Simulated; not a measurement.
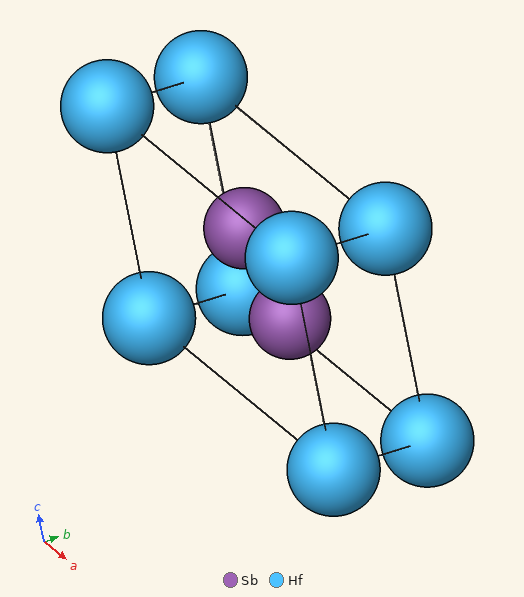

Spheres-only drawing of the structure, looking slightly off an axis. The simulation cell is drawn as a box.

```
CELL_PARAMETERS angstrom
-2.46787 2.46787 3.13587
2.46787 -2.46787 3.13587
2.46787 2.46787 -3.13587
ATOMIC_POSITIONS crystal
Sb 0.75000 0.25000 0.50000
Sb 0.25000 0.75000 0.50000
Hf 0.00000 0.00000 0.00000
```

Level of theory: DFT, PAW plane waves, r2SCAN. Settings were a basis cut at 500 eV, k-grid 10×10×10, Gaussian smearing of 0.14 eV, no spin polarisation.

> List the Bader charges.

Hf +1.43 e; Sb -0.72 e.

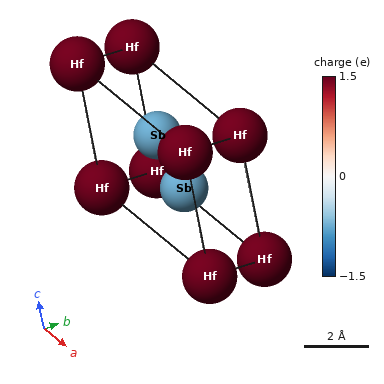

The atoms coloured by those charges.

Provenance: a generated cell, made by putting these elements into a known structure type (the compound may or may not exist in this form); not relaxed. The program was used for an electronic-structure calculation on it.

At this level of theory the cell isn't at rest (compressed, at 9 GPa), so its distances can differ from those at equilibrium, the more so the softer the solid.

The run behind this (3 atoms in its input) took 64 s on one thread (processor not recorded). The program was a development build.
